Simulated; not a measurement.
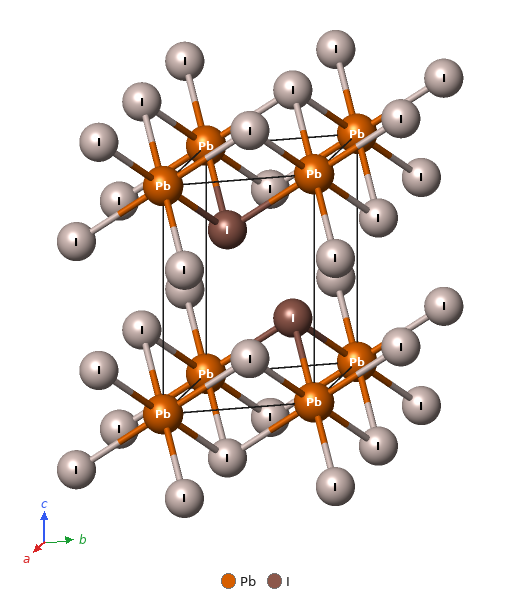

Structure drawing (ball-and-stick), viewed slightly off an axis. Thin lines show the unit cell, with boundary atoms drawn in all their periodic places. Atoms of adjacent cells appear where they bond to atoms in the box, in fainter colours.

PbI2, a = 4.566 Å, b = 4.663 Å, c = 7.048 Å, α = 90.00°, β = 90.00°, γ = 122.13°. Strictly the space group is P-1 (No. 2, within 0.01 Å). It is a distorted form of a primitive hexagonal structure, space group P-3m1 (No. 164) within 0.45 Å: cadmium iodide (CdI₂, 1T) type. It derives from a structure type filled with these elements by a generator (whether the compound takes this form wasn't checked). The cell was then strained or its atoms displaced on purpose. A calculation with the program used it as input.

This one geometry was computed with an electronic-structure code (DFT, plane waves, PAW) at three levels of theory: HSE06, r2SCAN and PBE.

> How does the band gap change with the level of theory?

PBE: a gap of 2.19 eV, direct; r2SCAN: a gap of 2.58 eV, direct; HSE06: a gap of 2.89 eV, direct.

> Collect the results in a table.

| level | cutoff (eV) | k-mesh of the run's cell | gap (eV) | pressure (GPa) |
| --- | --- | --- | --- | --- |
| HSE06 | 420 | 6×6×4 | 2.89 | 0.7 |
| r2SCAN | 500 | 6×6×4 | 2.58 | 0.8 |
| PBE | 420 | 6×6×4 | 2.19 | 1.3 |

Gaps are taken on the k-mesh, the band path or extra points of each run.

Wall time of the runs with 3 atoms in the input: PBE single point, 3.9 s; r2SCAN single point, 8.3 s; HSE06 single point, 4.8 min. They ran on 4 threads of Arm Neoverse V2. Launch command: `dft run input.yaml --threads 4 --pin off --max-ram 4608MiB --backend cpu --events-out ev --progress --plain --runs-dir out`. Each time covers all that its run computed. The hosts were shared, so the times are rough. The program was a development build.
